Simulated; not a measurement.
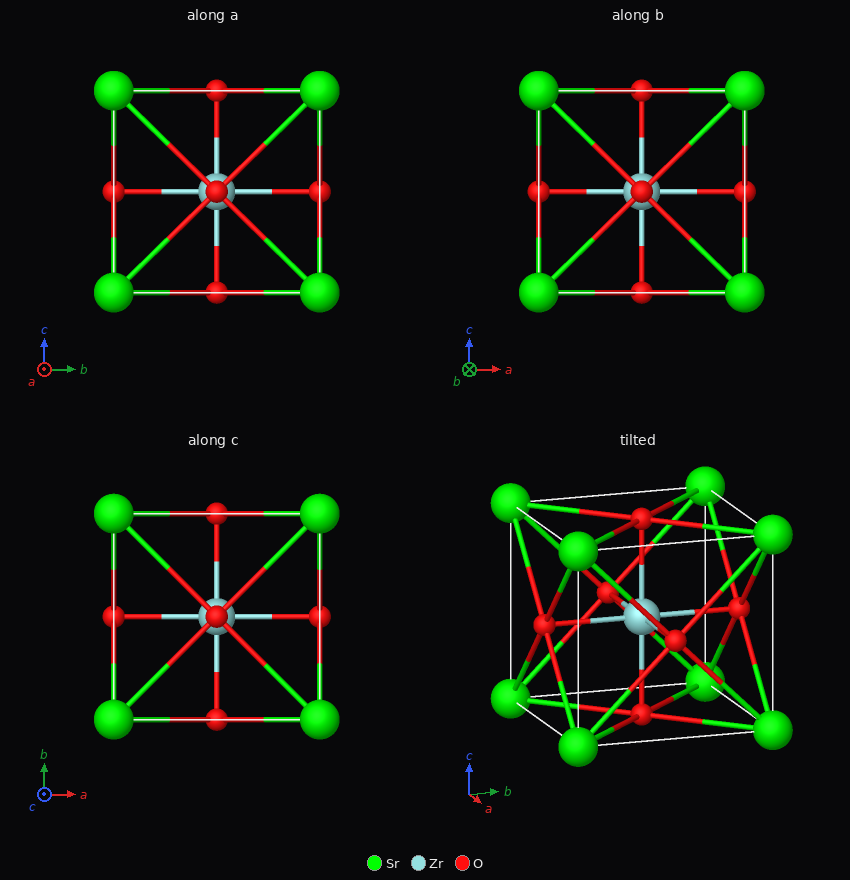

The structure above is drawn in ball-and-stick style and viewed along the a axis, along the b axis, along the c axis and slightly off an axis. The frame is the unit cell; atoms at its boundary are shown with their periodic copies.

Lattice parameters: a = 4.148 Å, b = 4.148 Å, c = 4.065 Å, α = 90.00°, β = 90.00°, γ = 90.00°. Put a along x and b in the xy plane.

Reconstruct the structure as a POSCAR file.

```
Sr Zr O
1.0
     4.148    0.000    0.000
     0.000    4.148    0.000
     0.000    0.000    4.065
Sr Zr O
1 1 3
Direct
  0.0000 0.0000 0.0000
  0.5000 0.5000 0.5000
  0.5000 0.5000 0.0000
  0.5000 0.0000 0.5000
  0.0000 0.5000 0.5000
```

The structure was taken from a structure type filled with these elements by a generator (whether the compound takes this form wasn't checked). The cell was then strained or its atoms displaced on purpose. The program was used for an electronic-structure calculation on it.

Cost: the run behind this (5 atoms in its input) needed 31 s (wall time) on one NVIDIA H100 GPU, with 2 threads of AMD EPYC 7R13 (Zen 3). The host was shared with other jobs. The program was a development build.
